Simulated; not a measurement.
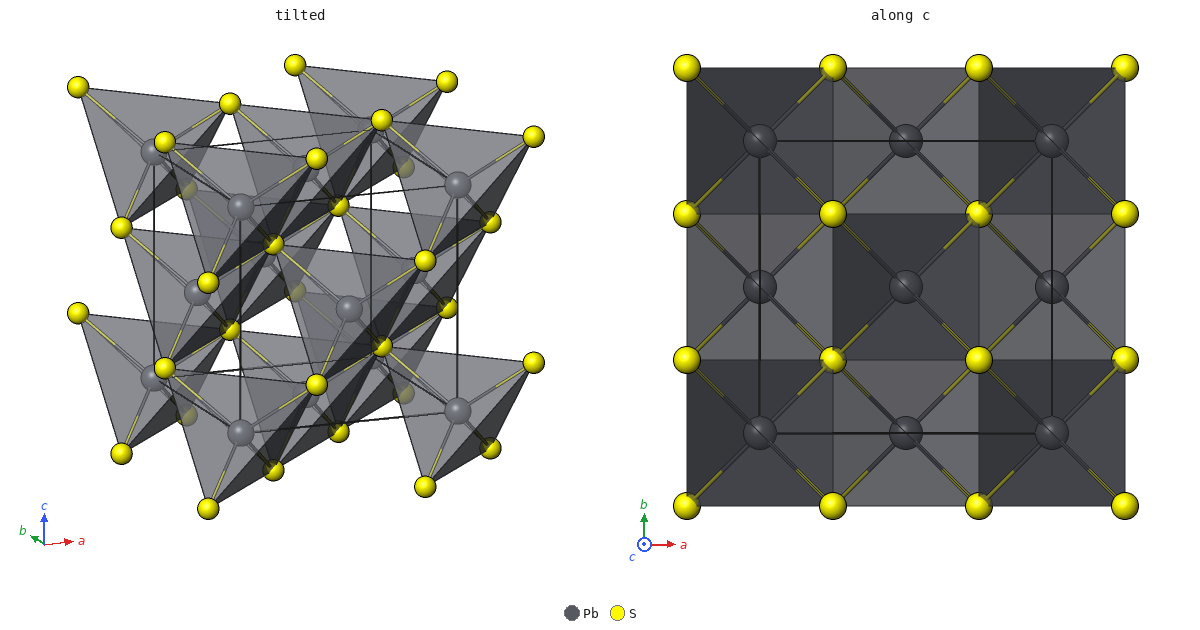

Structure drawing (polyhedral), viewed slightly off an axis and along the c axis. Thin lines show the conventional unit cell, with boundary atoms drawn in all their periodic places. A few atoms beyond the faces are included.

PbS, zinc blende (sphalerite type), space group F-43m (No. 216), a = 6.648 Å, b = 6.648 Å, c = 6.648 Å, α = 90.00°, β = 90.00°, γ = 90.00°. Its origin is a structure type filled with these elements by a generator (whether the compound takes this form wasn't checked). Earlier steps of the study, as a rule a relaxation of our own, may have changed the cell and positions, so they can lie some per cent off the listed ones. It was the input of a calculation with the program.

This one geometry was computed with an electronic-structure code (DFT, plane waves, PAW) at six levels of theory: PBE with spin-orbit coupling, PBE, LDA, r2SCAN, PBEsol and HSE06.

**Which level gives the highest pressure at this volume, and what does that say about its equilibrium volume?**

Highest: PBE with spin-orbit coupling (-0.1 GPa) and PBE (0.0 GPa), which points to the largest equilibrium volume. Lowest, with the smallest volume: LDA (-2.8 GPa). Levels within 0.5 GPa of each other can't be told apart.

**How does the band gap change with the level of theory?**

LDA: a gap of 0.71 eV on the k-mesh; PBEsol: a gap of 0.80 eV on the k-mesh; PBE with spin-orbit coupling: a gap of 0.80 eV on the k-mesh; PBE: a gap of 0.89 eV on the k-mesh; r2SCAN: a gap of 1.04 eV on the k-mesh; HSE06: a gap of 1.35 eV on the k-mesh.

**Collect the results in a table.**

| level | cutoff (eV) | k-mesh of the run's cell | gap (eV) | pressure (GPa) |
| --- | --- | --- | --- | --- |
| PBE with spin-orbit coupling | 420 | 10×10×10 | 0.80 | -0.1 |
| PBE | 420 | 10×10×10 | 0.89 | 0.0 |
| LDA | 420 | 10×10×10 | 0.71 | -2.8 |
| r2SCAN | 500 | 10×10×10 | 1.04 | -0.8 |
| PBEsol | 420 | 10×10×10 | 0.80 | -1.7 |
| HSE06 | 420 | 4×4×4 | 1.35 | -0.7 |

Gaps are taken on the k-mesh, the band path or extra points of each run.

Wall time of the runs with 2 atoms in the input: PBE single point, 3.4 s; LDA single point, 3.4 s; PBEsol single point, 3.5 s; r2SCAN single point, 8.6 s; HSE06 single point, 13 s; PBE single point with spin-orbit coupling, 17 s. They ran on 2 threads of Arm Neoverse V1. Launch command: `dft run input.yaml --threads 2 --pin off --max-ram 2662MiB --backend cpu --events-out ev --progress --plain --runs-dir out`. This isn't a like-for-like benchmark. The hosts were shared, and the program was a development build.
